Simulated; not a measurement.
**Run report: MgSe, band-structure calculation**

MgSe (4 atoms in the cell), computed with DFT, r2SCAN+rVV10, plane waves, PAW, no spin polarisation.

The structure was built on a prototype by a generator. The geometry comes from this level: r2scan-rvv10. Figures and captions count atoms from 1; the log counts them from 0 in places.

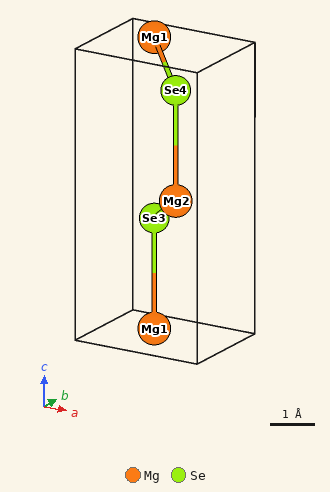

Figure 1. The input geometry (ball-and-stick view of the cell of the calculation, seen slightly off an axis; atoms are numbered from 1 in the order of the input). Near neighbours in the crystal (not all of them lie inside the picture): Mg has 4 Se at 2.57 Å; Se has 4 Mg at 2.57 Å.

Summary

```tsv
quantity	value
outcome	converged
space group (tolerance 0.01 Å)	P6₃mc (186)
electrons treated	52
free energy	−14811.4146 eV
Fermi energy	5.693 eV
gap on the k-point mesh	3.32 eV
pressure	0.00 GPa
largest force (length of the vector)	0.004 eV/Å
hardware	2 threads of Arm Neoverse V1, 24 GiB of memory available, shared host
wall time	27 s (CPU time 54 s)
peak memory	0.72 GiB
```

Input file
```yaml
crystal:
  lattice:
    - [4.2109265978, 0.0, 0.0]
    - [-2.1054632989, 3.6467694072, 0.0]
    - [0.0, 0.0, 6.7835317984]
  atoms:
    - { symbol: Mg, position: [0.3333333333, 0.6666666667, -0.0021202184] }
    - { symbol: Mg, position: [0.6666666667, 0.3333333333, 0.4978797816] }
    - { symbol: Se, position: [0.3333333333, 0.6666666667, 0.3771202184] }
    - { symbol: Se, position: [0.6666666667, 0.3333333333, 0.8771202184] }
kpoints:
  mp_grid: { grid: [12, 12, 4] }
  band_path:
    path:
      - [0.0, 0.0, 0.0]
      - [0.5, 0.0, 0.0]
      - [0.3333333333, 0.3333333333, 0.0]
      - [0.0, 0.0, 0.5]
      - [0.5, 0.0, 0.5]
      - [0.3333333333, 0.3333333333, 0.5]
    npoints: 1
hamiltonian:
  xc: r2scan
  dispersion: rvv10
scf:
  occupations: { method: fermi_dirac, width: 0.03 }
  n_extra_bands: 5
output:
  forces: true
  stress: true
  eigenvalues: true
```

Run as:
```bash
dft run input.yaml --threads 2 --pin off --max-ram 2211MiB --backend cpu --events-out ev --progress --plain --runs-dir out
```

What the program printed
```
scf.n_extra_bands = 5 over 26 filled bands (N_el = 52.0): the run solves 31 bands
Engine: dft, aarch64-unknown-linux-gnu
Pseudopotentials: kind: paw
Pseudopotential: Mg, paw, valence charge 10, recommended cutoff 500 eV (meta_gga), Mg.paw
Pseudopotential: Se, paw, valence charge 16, recommended cutoff 500 eV (meta_gga), Se.paw
Functional definition: r2SCAN+rVV10
  parameter k0 = 0.174
  parameter k1 = 0.065
  parameter a1 = 4.9479
  exchange = r2scan_x(k0 = k0, k1 = k1, a1 = a1)
  correlation = r2scan_c + rvv10(11.95, 0.0093)
Crystal: 4 atoms, lattice volume = 104.170 Å³
Basis set: ecut = 500 eV, 2659 PW (Γ), exchange–correlation on 144×144×240 points (64 copies of the dense FFT grid, shifted against one another)
Bands: 31, of which v1, the nominal top of the filled ones, is band 26 counted from 1 (25 counted from 0)
Symmetry: 12 space group operations
Space group: P63mc (ITA 186), of the structure as read, at distance tolerance 4.7e-5 Å
k-points: 57 of 576 (time reversal used)
Non-local potential: Mg, projectors of the file, l = 0: 3, l = 1: 2, l = 2: 1
Non-local potential: Se, projectors of the file, l = 0: 2, l = 1: 2, l = 2: 3, l = 3: 1
PAW form: soft (Blöchl's): semilocal exchange-correlation on the pseudo side does not see the compensation charge
rVV10 density: all electrons in the spheres
PAW frozen core: Mg, regenerated for the run's functional (the file was generated under x = pbe(κ = 0.804, μ = 0.2195149727645171), c = pbe(β = 0.06672455060314922))
PAW frozen core: Se, regenerated for the run's functional (the file was generated under x = pbe(κ = 0.804, μ = 0.2195149727645171), c = pbe(β = 0.06672455060314922))
PAW one-centre angular grid: Mg, 302 points (default); XC on 224 Gauss nodes
PAW one-centre angular grid: Se, 590 points (default); XC on 160 Gauss nodes
Initial density: superposition of atomic densities (neutral atoms: chi_scale 0, normalization atom), corrected by the library's trained network
Initial wavefunctions: pseudopotential atomic-orbital guess
Functional: x = r2scan, c = r2scan + rvv10(b = 11.95, C = 0.0093); τ floored in thin density (d = 2e-4 eV/Å³)
SCF iter   1: F=—  HF=-14811.363061 eV  |F-HF|=—  |Δ(HF+E_count)|=         —  Δρ=5.19e-3  dr2=1.43e-2  dr2_τ=1.37e-2  ethr=1.77e-3  ⟨swp⟩=6.3  Hψ=7376  notcnv=0
preconditioner: auto → Resta (q_TF=auto, 2.430 Å⁻¹)  ε∞=2.9  [insulator: Δε(μ)=3.300 eV  Ē_g=10.457 eV  σ=0.030 eV  W_gap=1.00  n_scr=22 (ndim 8)  ℏωp=14.6 eV  f_vac=0.115  D(μ)=0.00/eV (n_scr^D=0)  ε∞_Penn≈2.9]
SCF iter   2: F=—  HF=-14811.413645 eV  |F-HF|=—  |Δ(HF+E_count)|=   5.06e-2  Δρ=2.36e-3  dr2=4.75e-3  dr2_τ=1.30e-4  ethr=2.74e-5  ⟨swp⟩=2.9  Hψ=4032  notcnv=0  defer=57
SCF iter   3: F=—  HF=-14811.414514 eV  |F-HF|=—  |Δ(HF+E_count)|=   8.68e-4  Δρ=7.04e-4  dr2=6.97e-4  dr2_τ=1.38e-5  ethr=9.14e-6  ⟨swp⟩=3.0  Hψ=3420  notcnv=0  defer=57
SCF iter   4: F=—  HF=-14811.414572 eV  |F-HF|=—  |Δ(HF+E_count)|=   5.84e-5  Δρ=1.78e-4  dr2=4.15e-5  dr2_τ=1.34e-6  ethr=1.34e-6  ⟨swp⟩=2.0  Hψ=2138  notcnv=0  defer=57
SCF iter   5: F=—  HF=-14811.414565 eV  |F-HF|=—  |Δ(HF+E_count)|=   6.99e-6  Δρ=5.41e-5  dr2=4.92e-6  dr2_τ=8.99e-8  ethr=7.99e-8  ⟨swp⟩=2.0  Hψ=3078  notcnv=0  defer=57
SCF iter   6: F=—  HF=-14811.414566 eV  |F-HF|=—  |Δ(HF+E_count)|=   8.29e-7  Δρ=1.05e-5  dr2=1.07e-7  dr2_τ=2.20e-9  ethr=9.46e-9  ⟨swp⟩=2.8  Hψ=3012  notcnv=0  defer=57
SCF iter   7: F=-14811.414566 eV  HF=-14811.414566 eV  |F-HF|=6.91e-10  |Δ(HF+E_count)|=   7.50e-8  Δρ=1.36e-6  dr2=2.55e-9  dr2_τ=4.04e-11  ethr=1.92e-10  ⟨swp⟩=8.9  Hψ=7208  notcnv=0
SCF 1 converged in 7 iterations: F = -14811.414566 eV  dr2 = 2.55e-9
  greatest PAW one-centre occupation: 1.000 electrons in one spin orbital (limit 2), on the Mg atom at site 1 (counted from 0), in its partial waves of l = 0
```

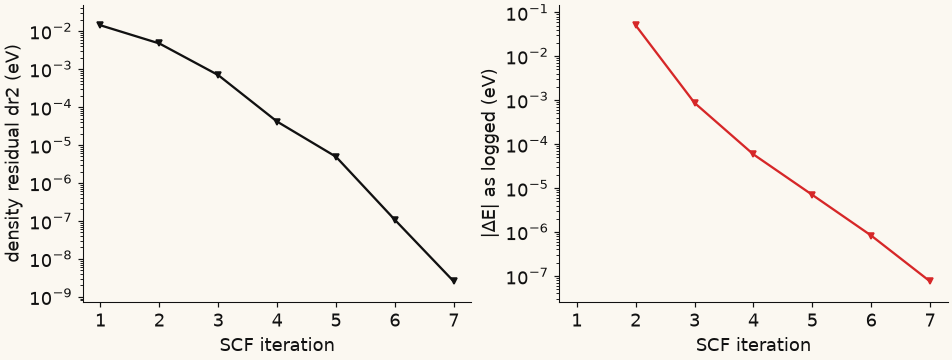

Figure 2. Convergence of the self-consistent field: density residual dr2 and size of the energy change against the SCF iteration. The residual falls at every step.

```
NSCF: frozen V_eff on 6 k-points
SCF converged after 7 iterations
Free energy (F): -14811.414566 eV
Harris-Foulkes:  -14811.414566 eV  (|F-HF|=6.91e-10)
Internal energy: -14811.414566 eV  (E = F + TS)
E sigma→0 (E₀):  -14811.414566 eV
Fermi energy:    5.693093 eV
--- Per-component energies (eV) ---
  E_band       = -1597.112496
  E_kinetic    = 391.349146
  E_local      = -8811.219411  (includes V_loc(G=0)·N_el)
  E_nonlocal   = -1001.231681
  E_hartree    = 3885.593250
  E_xc         = -249.566698
  E_vxc        = -291.588904  (∫ρ·V_xc dr)
  E_paw        = -4441.670161  (= ΣΔE_a)
  E_vpaw       = 328.807507  (= ΣTr[D̂ρ^β])
  E_aug_tail   = -0.000420  (compensation charges beyond the density's cutoff)
  E_vtau       = 15.584309  (kinetic-family band-sum trace: ∫τ·v_τ [+ j·A + Jᵃ·Aᵃ] dr)
  E_ewald      = -4581.086634
  E_core_change = -3.581957  (= ΣΔE_core)
  E_smearing   = -0.000000  (= −TS)
  E_closure    = -0.000000  (closes the sum)
  Σ components = -14811.414566   (vs F -14811.414566, Δ=0.00e0)
--- Forces (eV/Å), atoms counted from 1 ---
  atom   1  Mg     0.00000000     0.00000000     0.00349392
  atom   2  Mg    -0.00000000    -0.00000000     0.00349392
  atom   3  Se     0.00000000     0.00000000    -0.00350454
  atom   4  Se     0.00000000    -0.00000000    -0.00350454
  max |Σ_I F_I| component: 2.13e-5 eV/Å
--- Stress (GPa, compression-positive) ---
       -0.012626       0.000000      -0.000000
        0.000000      -0.012626       0.000000
       -0.000000       0.000000       0.031462
  P = ⅓ Tr σ = 0.0021 GPa (0.021 kbar)
--- Band table (eV; the first three rows and the last of 57) ---
  k-point 0: bands = ["-73.1642", "-73.1641", "-42.2514", "-42.2514", "-42.2513", "-42.2513", "-42.2505", "-42.2501", "-42.2454", "-42.2454", "-42.2453", "-42.2453", "-38.2689", "-38.2668", "-38.2645", "-38.2645", "-38.2641", "-38.2641", "-8.1130", "-7.4864", "0.6909", "3.4755", "3.4755", "3.9262", "3.9262", "4.0099", "7.3333", "8.5914", "11.4115", "11.4115", "12.0394"]
  k-point 1: bands = ["-73.1642", "-73.1641", "-42.2514", "-42.2514", "-42.2513", "-42.2513", "-42.2504", "-42.2501", "-42.2454", "-42.2454", "-42.2453", "-42.2453", "-38.2686", "-38.2671", "-38.2644", "-38.2644", "-38.2641", "-38.2641", "-8.0314", "-7.5901", "1.0459", "3.2469", "3.5373", "3.5373", "3.8557", "3.8557", "8.0740", "8.7310", "11.3904", "11.3904", "11.6587"]
  k-point 2: bands = ["-73.1641", "-73.1641", "-42.2514", "-42.2514", "-42.2514", "-42.2514", "-42.2503", "-42.2503", "-42.2453", "-42.2453", "-42.2453", "-42.2453", "-38.2679", "-38.2679", "-38.2643", "-38.2643", "-38.2643", "-38.2643", "-7.8215", "-7.8215", "1.9991", "1.9991", "3.6922", "3.6922", "3.6922", "3.6922", "8.8434", "8.8434", "11.5923", "11.5923", "11.5923"]
  k-point 56: bands = ["-73.1641", "-73.1641", "-42.2511", "-42.2511", "-42.2510", "-42.2510", "-42.2502", "-42.2502", "-42.2454", "-42.2454", "-42.2454", "-42.2454", "-38.2679", "-38.2679", "-38.2655", "-38.2655", "-38.2651", "-38.2651", "-7.3639", "-7.3639", "1.1289", "1.1289", "1.9695", "1.9695", "3.4374", "3.4374", "9.6621", "9.6621", "10.4082", "10.4082", "12.5990"]
```

File bands.tsv
```
# k_distance	band_0	band_1	band_2	band_3	band_4	band_5	band_6	band_7	band_8	band_9	band_10	band_11	band_12	band_13	band_14	band_15	band_16	band_17	band_18	band_19	band_20	band_21	band_22	band_23	band_24	band_25	band_26	band_27	band_28	band_29	band_30
# fermi_ev = 5.693093
# lock_threshold_ev = 1e-6
# [0, 0, 0] at k_distance = 0.000000
# [0.5, 0, 0] at k_distance = 0.861473
# [0.3333333333, 0.3333333333, 0] at k_distance = 1.358844
# [0, 0, 0.5] at k_distance = 2.456111
# [0.5, 0, 0.5] at k_distance = 3.317584
# [0.3333333333, 0.3333333333, 0.5] at k_distance = 3.814956
# levels_relative_to = fermi_ev
# free_energy_ev = -14811.414566
# largest_residual_norms_ev = 3.974e-4 5.157e-4 4.307e-4 3.802e-4 3.552e-4 3.937e-4 2.820e-4 3.978e-4 3.117e-4 3.202e-4 4.115e-4 4.901e-4 6.498e-4 1.067e-3 8.981e-4 1.010e-3 1.116e-3 1.087e-3 2.027e-3 2.951e-3 1.768e-3 1.838e-3 2.039e-3 2.225e-3 5.912e-4 2.134e-3 1.013e-3 8.244e-4 6.421e-4 1.396e-3 9.619e-4
0.000000	-78.857271	-78.857233	-47.944502	-47.944502	-47.944386	-47.944386	-47.943606	-47.943150	-47.938501	-47.938501	-47.938382	-47.938382	-43.962002	-43.959913	-43.957547	-43.957547	-43.957167	-43.957167	-13.806122	-13.179534	-5.002198	-2.217600	-2.217600	-1.766938	-1.766938	-1.683210	1.640253	2.898273	5.718377	5.718377	6.346308
0.861473	-78.857240	-78.857218	-47.944267	-47.944163	-47.944140	-47.944107	-47.943372	-47.943231	-47.938536	-47.938498	-47.938443	-47.938332	-43.961227	-43.960533	-43.958969	-43.958738	-43.958010	-43.957529	-13.216922	-13.007169	-4.775836	-4.229965	-3.645444	-2.945207	-2.657509	-2.139221	2.971838	3.485488	4.035092	5.744343	6.888948
1.358844	-78.857217	-78.857217	-47.944266	-47.944171	-47.944047	-47.944047	-47.943294	-47.943294	-47.938556	-47.938449	-47.938449	-47.938363	-43.960867	-43.960867	-43.958698	-43.958698	-43.958433	-43.957896	-13.061400	-13.061400	-4.198901	-4.073566	-4.073566	-3.091876	-3.086978	-3.086978	3.045973	5.566150	5.901638	5.901638	6.329021
2.456111	-78.857241	-78.857241	-47.944444	-47.944444	-47.944444	-47.944444	-47.943379	-47.943379	-47.938442	-47.938442	-47.938442	-47.938442	-43.960954	-43.960954	-43.957355	-43.957355	-43.957355	-43.957355	-13.514627	-13.514627	-3.693958	-3.693958	-2.000907	-2.000907	-2.000907	-2.000907	3.150348	3.150348	5.899249	5.899249	5.899249
3.317584	-78.857227	-78.857227	-47.944214	-47.944214	-47.944125	-47.944125	-47.943303	-47.943303	-47.938489	-47.938489	-47.938416	-47.938416	-43.960997	-43.960997	-43.958732	-43.958732	-43.957768	-43.957768	-13.110404	-13.110404	-4.873374	-4.873374	-2.581453	-2.581453	-2.545329	-2.545329	2.858201	2.858201	4.502724	4.502724	7.542099
3.814956	-78.857221	-78.857221	-47.944218	-47.944218	-47.944049	-47.944049	-47.943295	-47.943295	-47.938461	-47.938461	-47.938448	-47.938448	-43.960989	-43.960989	-43.958570	-43.958570	-43.958166	-43.958166	-13.056969	-13.056969	-4.564144	-4.564144	-3.723577	-3.723577	-2.255716	-2.255716	3.969008	3.969008	4.715086	4.715086	6.905898
```

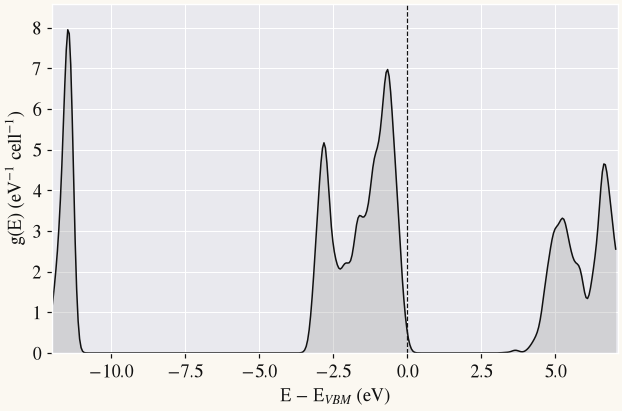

Figure 3. Density of states (the curve is built from the levels of the k mesh with Gaussians 0.3 eV wide, which also blur the band edges), with energies from the valence-band top. There is a gap of 3.32 eV on the k-point mesh. Small ripples come from the finite k-point mesh.
